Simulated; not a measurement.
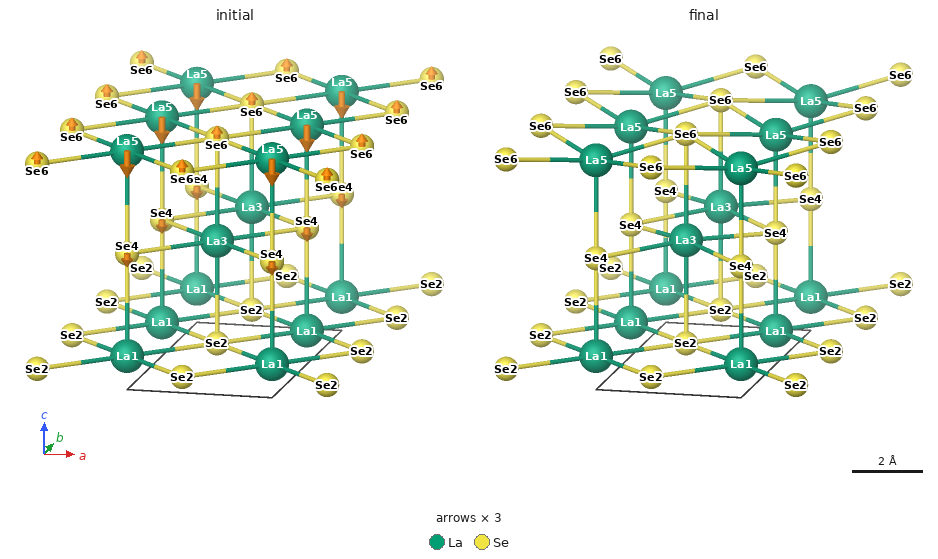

The structure of a slab of composition LaSe (cut from the Fm-3m phase) before (left) and after (right) a constrained relaxation, at one scale. The orange arrows give the displacements, 3 times their true length.

Style: ball-and-stick. Shown: the 1 × 2 repeat of the cell, outlined in the plane, without the vacuum, slightly off an axis.

The slab is the (1 0 0) face of LaSe. 2 atoms are held fixed.

All numbers below come from DFT PBE, scalar-relativistic, plane waves, PAW.

The input:
```yaml
crystal:
  lattice:
    - [4.3173003381, 0.0, 0.0]
    - [0.0, 4.3173003381, 0.0]
    - [0.0, 0.0, 23.105584691]
  atoms:
    - { symbol: La, position: [0.0, 0.0, 0.3678764296] }
    - { symbol: Se, position: [0.5, 0.5, 0.3678764296] }
    - { symbol: La, position: [0.5, 0.5, 0.5] }
    - { symbol: Se, position: [0.0, 0.0, 0.5] }
    - { symbol: La, position: [0.0, 0.0, 0.6321235704] }
    - { symbol: Se, position: [0.5, 0.5, 0.6321235704] }
basis:
  ecutwfc: 420
kpoints:
  mp_grid: { grid: [7, 7, 1] }
hamiltonian:
  xc: pbe
scf:
  occupations: { method: gaussian, width: 0.1 }
output:
  forces: true
  eigenvalues: true
relax:
  adjacent_minimum: "off"
  f_tol: 0.03
  max_steps: 70
  constraints: [{ sites: [0, 1] }]
efield:
  axis: 3
  dipole_correction: true
  ramp_width: 0.04
```

Launched with:
```bash
dft run input.yaml --threads 4 --pin off --max-ram 10240MiB --backend cpu --events-out ev --progress --plain --runs-dir out
```

> Describe what moved and what it gained.

The largest move is that of La5, 0.28 Å along the normal (−c). By element the largest moves are La 0.28 Å, Se 0.14 Å. The cell doesn't change. Near-neighbour distances that change, for instance: La1–Se4 3.053 → 2.912 Å, Se4–La5 3.053 → 2.916 Å, La3–Se6 3.053 → 3.164 Å, La5–Se6 3.053 → 3.080 Å. Among the angles between lasting bonds that change: La5–Se6–La5 180.0° → 164.9°, Se6–La5–Se6 180.0° → 164.9°, La3–Se6–La5 90.0° → 82.4°. Over 3 geometry steps the energy falls by 0.214 eV per cell of the calculation. The largest force component left free by the constraints goes from 1 to 0.015 eV/Å.

Limits of the set-up: the cell has an odd number of electrons but was run without spin polarisation.

Timing: the PBE relaxation behind this (6 atoms in its input) needed 7.8 s on 4 threads of AMD EPYC 9R45 (Zen 5), with a peak memory of 0.94 GiB. The host was shared, so the time is rough. The program was a development build.
